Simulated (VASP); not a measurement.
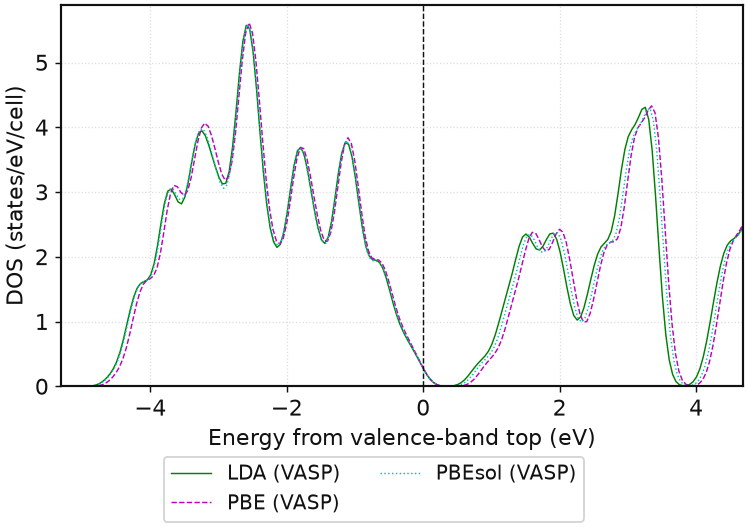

Total densities of states of ZrS2, space group R-3m, 3 atoms in the cell, CdCl2 (3R octahedral) bulk type, by three methods on the same cell. The curves are built from the levels of the k mesh with Gaussians 0.3 eV wide, which also blur the band edges. Each is counted from its own valence-band top.

How do the methods compare?

Answer. LDA (VASP) gives a gap of 0.68 eV, PBE (VASP) gives a gap of 0.81 eV and PBEsol (VASP) gives a gap of 0.74 eV.

Settings. LDA (VASP): DFT, LDA, plane waves, PAW, 8×8×8 k mesh, 520 eV cutoff, Gaussian smearing of 0.01 eV (VASP 6.6.1). PBE (VASP): DFT, PBE, plane waves, PAW, 8×8×8 k mesh, 520 eV cutoff, Fermi-Dirac smearing of 0.02 eV (VASP). PBEsol (VASP): DFT, PBEsol, plane waves, PAW, 8×8×8 k mesh, 520 eV cutoff, Gaussian smearing of 0.01 eV (VASP 6.6.1).

Wall-clock times with 3 atoms in the input: LDA single point, 85 s; PBE single point, 93 s; PBEsol single point, 94 s. They ran on one MPI rank of Intel Xeon 6975P-C. Launch command: `mpirun -np 1 vasp_std`. This isn't a like-for-like benchmark. The hosts were shared with other jobs.
